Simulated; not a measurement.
Consider Nb3Sn.

```
Nb Sn
1.0
     4.21370    0.00000    0.00000
     0.00000    4.21370    0.00000
     0.00000    0.00000    4.21370
Nb Sn
3 1
Direct
  0.00000 0.50000 0.50000
  0.50000 0.00000 0.50000
  0.50000 0.50000 0.00000
  0.00000 0.00000 0.00000
```

Space group Pm-3m; started from the Cu3Au (L1_2)_221 prototype, which need not be the ambient phase; computed without spin polarisation.

Level of theory: DFT r2SCAN, scalar-relativistic, plane waves, PAW.

What will maps of the valence pseudo-density and electron localisation function show?

Nb–Sn (2.98 Å): the density is about 0.23 e/Å³ at the midpoint; the ELF is about 0.30 at the midpoint (no shared electron pair shows on this line).

Does the calculation make it a metal, or give it a gap?

It has no gap at the Fermi level in this calculation.

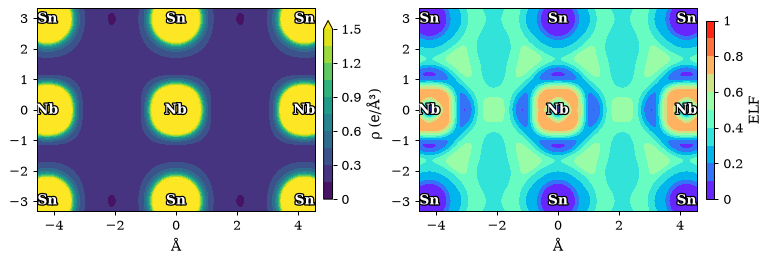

Computed valence pseudo-density and electron localisation function on the (110) plane of the conventional cell, in this order. 

Core electrons are frozen (PAW), and the valence fields are smoothed inside the atomic spheres.

Time and hardware: the r2SCAN cell relaxation behind this (4 atoms in its input) took 1.8 min of wall time on one thread of Arm Neoverse V2, with a peak memory of 0.63 GiB. The host was shared with other jobs. The program was a development build.
